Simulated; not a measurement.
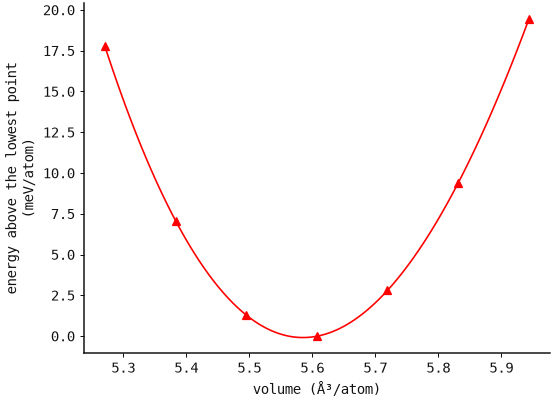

The plot gives the computed energy above the lowest point against volume for C, space group Pm-3m (No. 221) (one of a set of cubic test structures, which need not be the stable phase).

Calculation (development build): equation of state of a cubic crystal from periodic Kohn-Sham density functional theory without spin, third-order Birch-Murnaghan fit to the free energies; pressure corrected for the finite basis. Level: PBE.

```
                setting         value
         structure type  simple cubic
          atoms in cell             1
     space group number           221
       lattice centring  simple cubic
                 k mesh      21×21×21
      occupation method   Fermi–Dirac
       occupation width    0.06123 eV
            wave cutoff        700 eV
               datasets      hard PAW
      density tolerance      1e-09 eV
                  bands             6
   density cutoff ratio             4
search for lower states       default
```

Q: How stiff is the solid, and where is its volume at rest?

A: A third-order Birch–Murnaghan fit gives V0 = 5.59 Å³/atom, B0 = 298 GPa and B′ = 3.4.

Keep in mind: cubic model structure, not the ambient form; modest k-mesh, values are not fully converged in k.

The computed values:

```csv
volume (Å³/atom),energy above the lowest point (meV/atom)
5.2707,17.8
5.3829,7.1
5.4950,1.3
5.6072,0.0
5.7193,2.8
5.8315,9.4
5.9436,19.4
```
